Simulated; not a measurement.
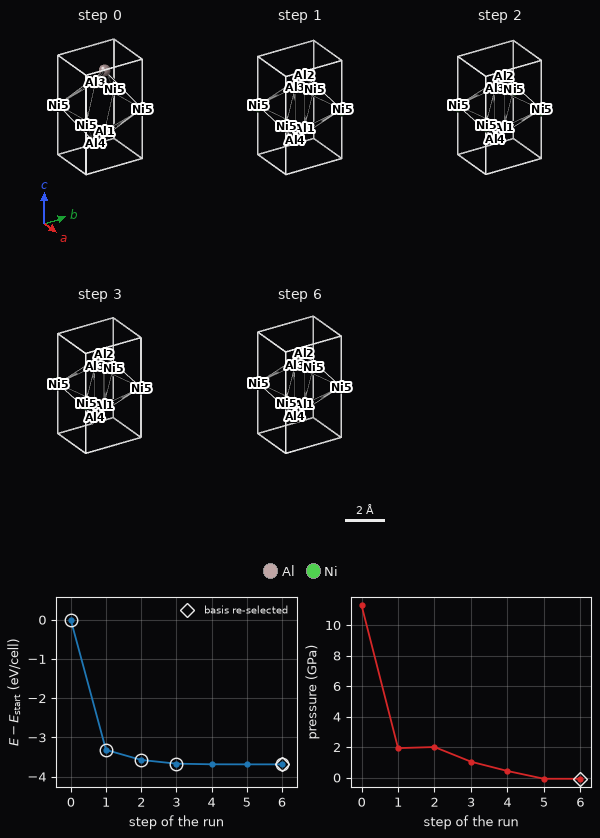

Frames of a relaxation of crystalline Al4Ni (a generated structure, set up in P6/mmm) (coarse preliminary run), marked on the history of the run. Style: ball-and-stick. Shown: the cell of the calculation, slightly off an axis.

These are results of DFT PBE, scalar-relativistic, plane waves, PAW, not measurements. (plane-wave cutoff 420 eV; k-point mesh 6 × 6 × 4; occupations gaussian; smearing width 0.1 eV; collinear spin; cell and atoms relaxed; force threshold 0.04 eV/Å; at most 70 steps)

What happens along the run?

Over 5 accepted moves (6 points after the start) the energy falls by 3.685 eV per cell of the calculation. Largest force component: 8 eV/Å at the start, 0.021 eV/Å at the end. Pressure: 11.30 GPa at the start and −0.07 GPa at the end. At 1 point the geometry stayed and the basis and grid were re-selected for the new cell (energy shift of less than 0.05 meV per cell of the calculation at most each time). The largest moves relative to the cell, 0.30 Å, are those of Al1, Al2, Al3 and Al4. Al4 goes along +c. Ni stays in place. Cell: a = b 4.402 → 4.347 Å (−1.2 %), c 5.260 → 5.371 Å (+2.1 %). Volume −0.4 %. Some distances before and after: Al1–Al2 2.039 → 2.674 Å, Al1–Al2 (another image) 3.220 → 2.697 Å, Al1–Ni5 3.009 → 2.849 Å, Al1–Al4 2.541 → 2.510 Å. The space group stays P6/mmm (No. 191). The program noted that the starting moments weren't kept. Energy changes below include the shifts from bases selected anew. From step 0 to 1: Al atoms move most (0.19 Å), volume −2.2 %, energy −3.316 eV per cell of the calculation. From step 1 to 2: Al atoms move most (0.05 Å), volume −1.0 %, energy −0.257 eV per cell of the calculation. From step 2 to 3: Al atoms move most (0.03 Å), volume +1.1 %, energy −94.9 meV per cell of the calculation. From step 3 to 6: Al atoms move most (0.02 Å), volume +1.8 %, energy −17.4 meV per cell of the calculation.

```csv
step,"E − E(0), meV/atom","largest force component, eV/Å","pressure, GPa","volume, Å³/atom",note
0,0.00,8.0348,11.30,17.652,
1,-663.13,1.7846,1.94,17.265,
2,-714.50,0.6884,2.01,17.085,
3,-733.49,0.2141,1.05,17.268,
4,-736.69,0.0515,0.44,17.439,
5,-736.98,0.0212,-0.07,17.581,
6,-736.98,0.0212,-0.07,17.581,"same geometry, new basis"
```

Time and hardware: the PBE cell relaxation behind this (5 atoms in its input) needed 89 s (wall time) on one thread of Arm Neoverse N1, with a peak memory of 0.38 GiB. Launch command: `dft run input.yaml --threads 1 --pin off --max-ram 2560MiB --backend cpu --events-out ev --progress --plain --runs-dir out`. The host was shared, so the time is rough. The program was a development build.
